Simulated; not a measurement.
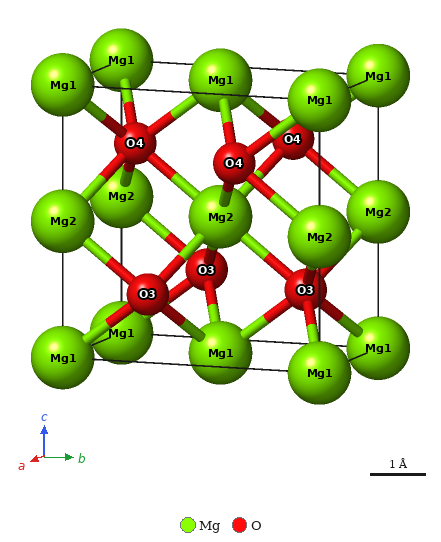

The structure (ball-and-stick view of the cell 2 times as large as that of the calculation, set on its symmetry axes, seen slightly off an axis; atoms are numbered from 1 in the order of the input). An atom can appear more than once, as a periodic image.

## What a change does: band-structure calculation on MgO

System: MgO (Cmcm, 4 atoms in the cell).
Method of run 1: DFT, r2SCAN, plane waves, PAW, no spin polarisation.

The structure was built on a prototype by a generator. The geometry comes from this level: r2SCAN (a point of a series of strains). Text and figures count atoms from 1; the logs count them from 0 in places.

Input file, run 1:
```yaml
crystal:
  lattice:
    - [3.0695003668, 0.0, 0.0]
    - [-1.5347501834, 2.5314401434, 0.0]
    - [0.0, 0.0, 5.0921016473]
  atoms:
    - { symbol: Mg, position: [0.0, 0.0, 0.0] }
    - { symbol: Mg, position: [0.0, 0.0, 0.5] }
    - { symbol: O, position: [0.3318328285, 0.6636656569, 0.25] }
    - { symbol: O, position: [0.6681671715, 0.3363343431, 0.75] }
kpoints:
  mp_grid: { grid: [12, 12, 6] }
  band_path:
    path:
      - [0.0, 0.0, 0.0]
      - [0.5, 0.0, 0.0]
      - [0.3333333333, 0.3333333333, 0.0]
      - [0.0, 0.0, 0.5]
      - [0.5, 0.0, 0.5]
      - [0.3333333333, 0.3333333333, 0.5]
    npoints: 1
hamiltonian:
  xc: r2scan
scf:
  occupations: { method: fixed }
  n_extra_bands: 5
output:
  forces: true
  stress: true
  eigenvalues: true
```

Command:
```bash
dft run input.yaml --threads 4 --pin off --max-ram 3686MiB --backend cpu --events-out ev --progress --plain --runs-dir out
```

Hardware: 4 threads of Arm Neoverse N1, 54 GiB of memory available, shared host.

Output, shortened to warnings, some set-up lines, iterations and results (run 1):
```
Basis set: ecut = 500 eV, 1039 PW (Γ), exchange–correlation on 96×96×160 points (64 copies of the dense FFT grid, shifted against one another)
Symmetry: 8 space group operations
k-points: 172 of 864
Initial density: superposition of atomic densities (neutral atoms: chi_scale 0, normalization atom), corrected by the library's trained network
[...]
SCF iter   1: F=—  HF=-4995.783558 eV  |F-HF|=—  |Δ(HF+E_count)|=         —  Δρ=9.45e-3  dr2=1.90e-2  dr2_τ=1.21e-1  ethr=1.77e-3  ⟨swp⟩=4.9  Hψ=15333  notcnv=0  defer=510
SCF iter   2: F=—  HF=-4995.937742 eV  |F-HF|=—  |Δ(HF+E_count)|=   1.54e-1  Δρ=4.51e-3  dr2=3.30e-3  dr2_τ=4.18e-4  ethr=5.94e-5  ⟨swp⟩=3.0  Hψ=8487  notcnv=0  defer=516
SCF iter   3: F=—  HF=-4995.937817 eV  |F-HF|=—  |Δ(HF+E_count)|=   7.51e-5  Δρ=8.67e-4  dr2=1.32e-4  dr2_τ=2.29e-5  ethr=1.03e-5  ⟨swp⟩=3.0  Hψ=5523  notcnv=0  defer=516
SCF iter   4: F=—  HF=-4995.937812 eV  |F-HF|=—  |Δ(HF+E_count)|=   5.84e-6  Δρ=1.02e-4  dr2=2.53e-6  dr2_τ=4.05e-7  ethr=4.12e-7  ⟨swp⟩=2.0  Hψ=6192  notcnv=0  defer=304
SCF iter   5: F=—  HF=-4995.937812 eV  |F-HF|=—  |Δ(HF+E_count)|=   7.13e-7  Δρ=2.72e-5  dr2=1.20e-7  dr2_τ=3.14e-8  ethr=7.92e-9  ⟨swp⟩=2.0  Hψ=4744  notcnv=0  defer=173
SCF iter   6: F=-4995.937812 eV  HF=-4995.937812 eV  |F-HF|=4.75e-9  |Δ(HF+E_count)|=   1.53e-7  Δρ=8.93e-6  dr2=1.20e-8  dr2_τ=2.42e-9  ethr=3.13e-10  ⟨swp⟩=9.2  Hψ=15624  …
SCF 1 converged in 6 iterations: F = -4995.937812 eV  dr2 = 1.20e-8
NSCF: frozen V_eff on 6 k-points
SCF converged after 6 iterations
Free energy (F): -4995.937812 eV
Harris-Foulkes:  -4995.937812 eV  (|F-HF|=4.75e-9)
Internal energy: -4995.937812 eV  (E = F + TS)
E sigma→0 (E₀):  -4995.937812 eV
Fermi energy:    7.202775 eV
--- Per-component energies (eV) ---
  E_band       = -651.203450
  E_kinetic    = 510.031021
  E_local      = -3312.635008  (includes V_loc(G=0)·N_el)
  E_nonlocal   = 284.959496
  E_hartree    = 1151.546167
  E_xc         = -205.468046
  E_vxc        = -296.722581  (∫ρ·V_xc dr)
  E_paw        = -911.887979  (= ΣΔE_a)
  E_vpaw       = -159.274294  (= ΣTr[D̂ρ^β])
  E_aug_tail   = 0.001993  (compensation charges beyond the density's cutoff)
  E_vtau       = 19.346468  (kinetic-family band-sum trace: ∫τ·v_τ [+ j·A + Jᵃ·Aᵃ] dr)
  E_ewald      = -2512.369158
  E_core_change = -0.116298  (= ΣΔE_core)
  E_smearing   = -0.000000  (= −TS)
  E_closure    = 0.000000  (closes the sum)
  Σ components = -4995.937812   (vs F -4995.937812, Δ=0.00e0)
--- Forces (eV/Å), atoms counted from 1 ---
  atom   1  Mg     0.00000000     0.00000000     0.00000000
  atom   2  Mg    -0.00000000     0.00000000     0.00000000
  atom   3  O      0.00000000     0.00046463     0.00000000
  atom   4  O      0.00000000    -0.00046463     0.00000000
  max |Σ_I F_I| component: 1.18e-30 eV/Å
--- Stress (GPa, compression-positive) ---
      -15.633230       0.000000       0.000000
        0.000000      -4.480318       0.000000
        0.000000       0.000000       0.217772
  P = ⅓ Tr σ = -6.6319 GPa (-66.319 kbar)
```

The input of run 2 differs as follows (lines with − go, lines with + come):
```diff
-  xc: r2scan
+  xc: pbe
-  occupations: { method: fixed }
+  occupations: { method: fermi_dirac, width: 0.02 }
```

Predict how the results change.

The total energies belong to different methods, so their difference says nothing on which is more stable or more accurate. The gap on the mesh goes from 4.89 to 4.04 eV. The pressure goes from −6.63 to −1.22 GPa. The functional changes from r2SCAN to PBE. The number of SCF iterations is the same. The default cutoff goes from 500 to 420 eV with the change. The plane waves at Γ go from 1039 to 745. On the same kind of shared host run 2 took about 0.47 times as long.

Output, shortened to warnings, some set-up lines, iterations and results (run 2):
```
Basis set: ecut = 420 eV, 745 PW (Γ), exchange–correlation on 48×40×72 points (8 copies of the dense FFT grid, shifted against one another)
Symmetry: 8 space group operations
k-points: 172 of 864
Initial density: superposition of atomic densities (neutral atoms: chi_scale 0, normalization atom), corrected by the library's trained network
[...]
SCF iter   1: F=—  HF=-4987.623536 eV  |F-HF|=—  |Δ(HF+E_count)|=         —  Δρ=1.55e-3  dr2=6.25e-4  ethr=1.77e-3  ⟨swp⟩=6.0  Hψ=17055  notcnv=0
SCF iter   2: F=—  HF=-4987.624333 eV  |F-HF|=—  |Δ(HF+E_count)|=   7.97e-4  Δρ=5.94e-4  dr2=8.20e-5  ethr=1.95e-6  ⟨swp⟩=2.9  Hψ=8063  notcnv=0  defer=14
SCF iter   3: F=—  HF=-4987.624354 eV  |F-HF|=—  |Δ(HF+E_count)|=   2.06e-5  Δρ=1.23e-4  dr2=1.86e-6  ethr=2.56e-7  ⟨swp⟩=2.0  Hψ=4555  notcnv=0  defer=14
SCF iter   4: F=—  HF=-4987.624358 eV  |F-HF|=—  |Δ(HF+E_count)|=   4.40e-6  Δρ=3.23e-5  dr2=1.89e-7  ethr=5.81e-9  ⟨swp⟩=2.0  Hψ=5889  notcnv=0  defer=14
SCF iter   5: F=-4987.624359 eV  HF=-4987.624359 eV  |F-HF|=2.08e-9  |Δ(HF+E_count)|=   5.18e-7  Δρ=3.54e-6  dr2=2.86e-9  ethr=5.90e-10  ⟨swp⟩=2.0  Hψ=4770  notcnv=0  defer=14
SCF iter   6: F=-4987.624359 eV  HF=-4987.624359 eV  |F-HF|=4.91e-11  |Δ(HF+E_count)|=   2.92e-9  Δρ=5.59e-7  dr2=8.36e-11  ethr=8.93e-12  ⟨swp⟩=4.5  Hψ=12615  notcnv=0
SCF 1 converged in 6 iterations: F = -4987.624359 eV  dr2 = 8.36e-11
NSCF: frozen V_eff on 6 k-points
SCF converged after 6 iterations
Free energy (F): -4987.624359 eV
Harris-Foulkes:  -4987.624359 eV  (|F-HF|=4.91e-11)
Internal energy: -4987.624359 eV  (E = F + TS)
E sigma→0 (E₀):  -4987.624359 eV
Fermi energy:    9.628480 eV
--- Per-component energies (eV) ---
  E_band       = -611.479757
  E_kinetic    = 508.657999
  E_local      = -3307.749472  (includes V_loc(G=0)·N_el)
  E_nonlocal   = 285.548228
  E_hartree    = 1148.036945
  E_xc         = -209.657792
  E_vxc        = -268.602396  (∫ρ·V_xc dr)
  E_paw        = -900.096045  (= ΣΔE_a)
  E_vpaw       = -125.412664  (= ΣTr[D̂ρ^β])
  E_aug_tail   = 0.004935  (compensation charges beyond the density's cutoff)
  E_ewald      = -2512.369158
  E_smearing   = -0.000000  (= −TS)
  E_closure    = 0.000000  (closes the sum)
  Σ components = -4987.624359   (vs F -4987.624359, Δ=0.00e0)
--- Forces (eV/Å), atoms counted from 1 ---
  atom   1  Mg     0.00000000     0.00000000    -0.00000000
  atom   2  Mg     0.00000000     0.00000000     0.00000000
  atom   3  O      0.00000000     0.01957485     0.00000000
  atom   4  O      0.00000000    -0.01957485     0.00000000
  max |Σ_I F_I| component: 3.47e-18 eV/Å
--- Stress (GPa, compression-positive) ---
      -10.063822       0.000000       0.000000
        0.000000       0.586808       0.000000
        0.000000       0.000000       5.813116
  P = ⅓ Tr σ = -1.2213 GPa (-12.213 kbar)
```

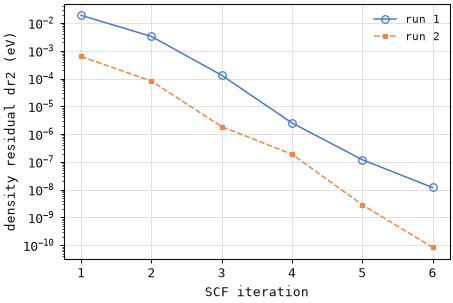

Convergence of the two runs: density residual dr2 against the SCF iteration. Run 1 takes 6 iterations in all, and run 2 takes 6.

The two runs side by side:

| quantity | run 1 | run 2 |
| --- | --- | --- |
| outcome | converged | converged |
| free energy per atom (eV) | −1248.9845 | −1246.9061 |
| gap on the mesh (eV) | 4.89 | 4.04 |
| pressure (GPa) | −6.63 | −1.22 |
| largest force (eV/Å) | 0.000 | 0.020 |
| SCF iterations | 6 | 6 |
| irreducible k-points | 172 | 172 |
| plane waves at Γ | 1039 | 745 |
| wall time (shared host) | 8.2 s | 3.8 s |
